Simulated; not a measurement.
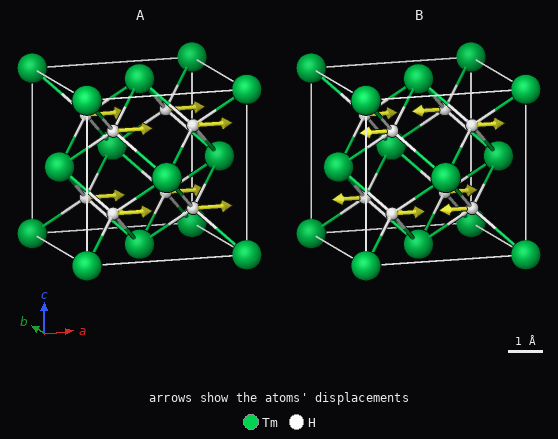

Modes of a crystal of TmH2 (a generated structure), space group Fm-3m (No. 225), at the zone centre (one member of each degenerate set). The yellow arrows give the relative displacements of the atoms. Style: ball-and-stick. Shown: the conventional cell (4 times the calculation's cell), slightly off an axis. Lengths and directions refer to the drawn axes.

These are results of DFT PBE, scalar-relativistic, plane waves, PAW; 4f electrons in the core of a trivalent norm-conserving potential, not measurements.

The frequencies depend somewhat on the k-mesh and the smearing.

Give the symmetry species and the selection rules of each.

Answer. A is T₁u, infrared-active by symmetry (934 cm⁻¹). B is T₂g, Raman-active by symmetry (1154 cm⁻¹). The crystal has a centre of inversion, so no mode is both. In a metal the free carriers screen the infrared response.

Time and hardware: the PBE phonon run behind this needed 68 s of wall time on one thread of Arm Neoverse V1, with a peak memory of 0.86 GiB. The host was shared with other jobs. The program was a development build.
